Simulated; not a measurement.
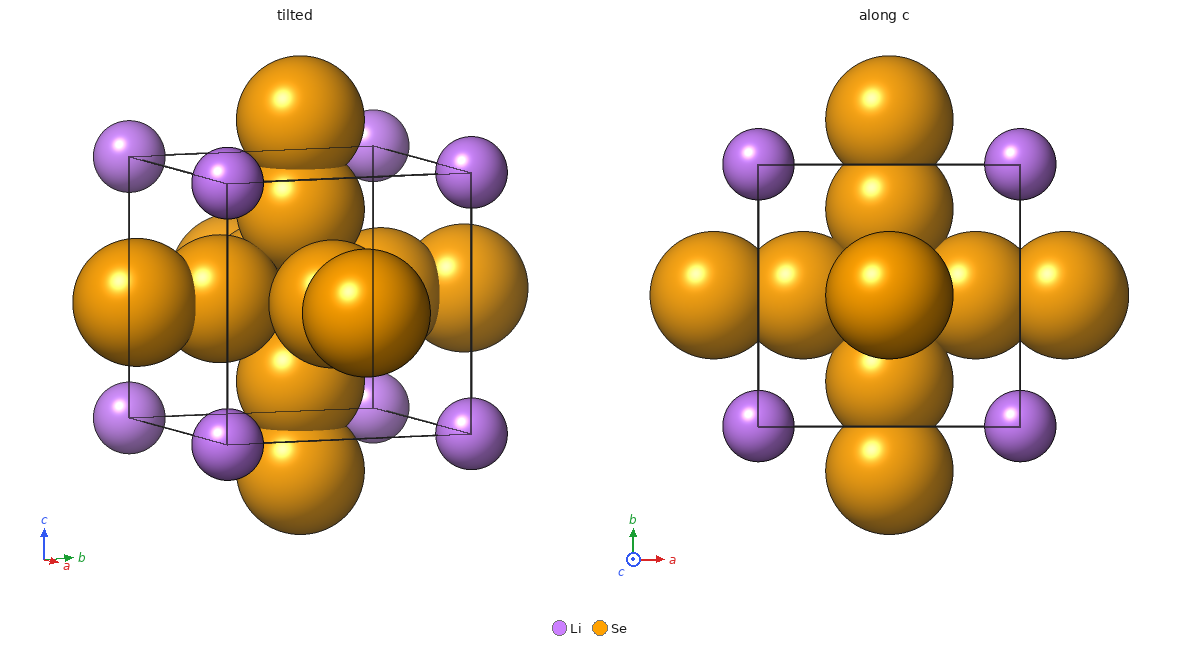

We look at a space-filling model of the crystal slightly off an axis and along the c axis. Atoms at the boundary of the conventional unit cell (the box) are drawn once for each face, edge or corner they touch. Finite groups of bonded atoms are drawn whole. Cell: a = 6.73 Å, b = 6.73 Å, c = 6.73 Å, α = 90.00°, β = 90.00°, γ = 90.00°.

Its origin is a structure type filled with these elements by a generator (whether the compound takes this form wasn't checked). Earlier steps of the study may have refined or changed the cell and positions. The program was used for an electronic-structure calculation on it.

Q: Give a description of the structure.

A: Formula: LiSe6. Space group Pm-3m (No. 221), lattice primitive cubic. Atoms per cell: 7 (1 Li, 6 Se). The Se atoms are each bonded to one Se at about 2.3 Å.

All computed values are from DFT PBE, scalar-relativistic, plane waves, PAW. Settings: a basis cut at 420 eV, k-grid 6×6×6, Gaussian smearing of 0.1 eV, no spin polarisation.

Q: What does the calculation say: metal or gapped?

A: No gap: in this calculation bands cross the Fermi level.

Q: What net charge does each kind of atom have (Bader)?

A: Li +0.98 e; Se -0.16 e.

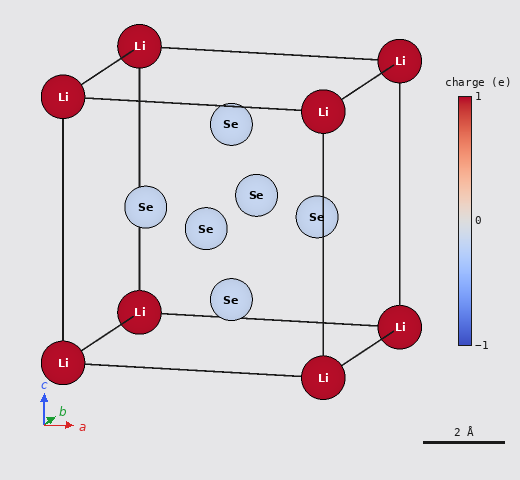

The atoms coloured by those charges. The run's cell of 7 atoms is drawn.

Q: Is this the relaxed geometry?

A: Yes. All forces vanish to within 0.01 eV/Å. The pressure is 0.0 GPa, close to zero.

The PBE single point behind this (7 atoms in its input) needed 2.7 min on one thread of Intel Xeon Platinum 8259CL (Skylake/Cascade Lake), with a peak memory of 1.2 GiB. Command: `dft run input.yaml --threads 1 --pin off --max-ram 2048MiB --backend cpu --events-out ev --progress --plain --runs-dir out`. The host was shared with other jobs. The program was a development build.
